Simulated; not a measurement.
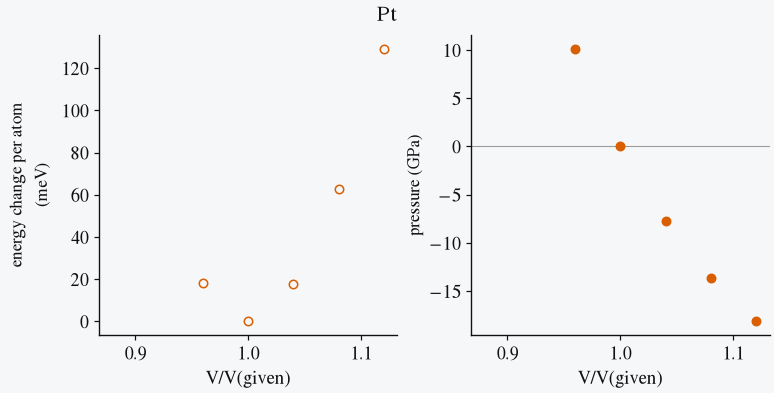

The figure shows the energy change per atom and pressure against V/V(given) for Pt, space group P6/mmm (No. 191).

The given structure:
```xyz
3
Lattice="4.5529 0.0000 0.0000 -2.2765 3.9430 0.0000 0.0000 0.0000 2.7146" Properties=species:S:1:pos:R:3 pbc="T T T"
Pt    2.2765    3.9430    0.0000
Pt    0.0000    2.6286    1.3573
Pt    2.2765    1.3143    1.3573
```

Calculation: plane-wave DFT, scalar-relativistic PAW made under PBE with cores redone for the functional, no dispersion; the given relaxed cell is scaled uniformly, energy at zero smearing counts from the unscaled cell, pressure at the given Fermi-Dirac smearing is positive in compression. Level: revPBE, no spin polarisation.

```csv
setting,value
wave cutoff,420 eV
smearing width,0.1 eV
k mesh,9×9×13
```

V(given) is 16.24 Å³/atom.

The points at V/V(given) 0.88 and 0.92 are left out of the plot. What values does the calculation give there?

| V/V(given) | energy change per atom (meV) | pressure (GPa) |
| --- | --- | --- |
| 0.88 | 209 | 39.97 |
| 0.92 | 83 | 23.13 |

Cost: 7 timed runs behind this (revPBE equation of state; inputs of 3 atoms) took 2.8 to 4.4 s of wall time each (median 2.9 s), on 2 threads of AMD EPYC 7R43 (Zen 3). The hosts were shared, so the times are rough. The program was a development build.
